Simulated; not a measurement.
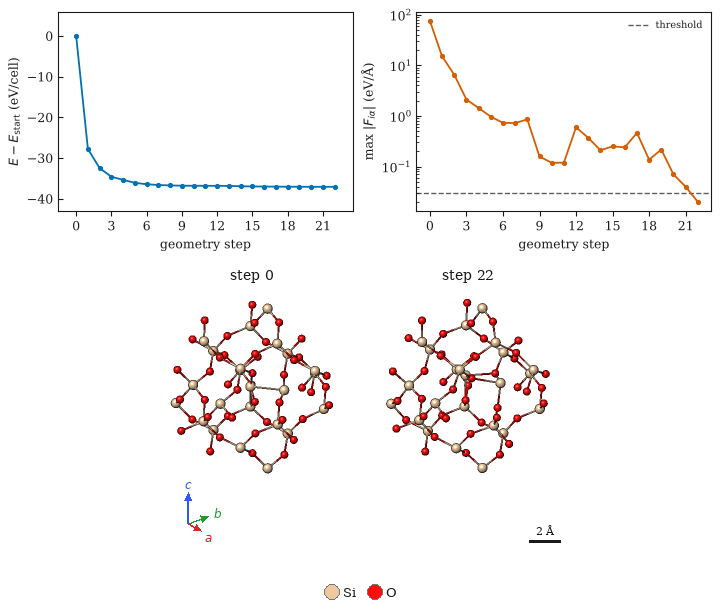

First and last geometry of a relaxation of a defect cell of composition Si55O108, with the history of the run. The picture is a ball-and-stick view of the atoms within 5.8 Å of the atom that moves most (axes of the cell of the calculation (origin shifted)), seen slightly off an axis.

The calculation used an electronic-structure code, DFT, PBEsol, PAW, plane waves. Settings: plane-wave cutoff 420 eV; k-point mesh 1 × 1 × 1; mesh shifted by (0.25, 0.25, 0.25); no spin polarisation; atoms relaxed in a fixed cell; force threshold 0.03 eV/Å; at most 80 steps.

> What do the curves and the structures tell?

It converged. A Si atom moves most: 0.79 Å roughly along [−1 0 2]. Largest moves by element: Si 0.79 Å, O 0.67 Å. The cell stays as it was. Among the contacts that change: O–Si 1.030 → 1.659 Å, O–Si 1.197 → 1.680 Å, O–Si 2.385 → 1.938 Å, Si–Si 2.431 → 2.858 Å. New near contacts form, among them: O–Si (2.36 → 1.95 Å), O–Si (2.38 → 1.94 Å). Among the angles between lasting bonds that change: O–Si–O 155.0° → 100.7°, O–Si–O 150.1° → 97.5°, Si–O–Si 165.3° → 129.1°. After 22 geometry steps the energy has fallen by 37.075 eV per cell of the calculation. Largest force component: 76 eV/Å at the start, 0.02 eV/Å at the end. Cost: 31 s on 1 × NVIDIA GB200 with 8 threads of Arm Neoverse-V2, peak memory 2.2 GiB.
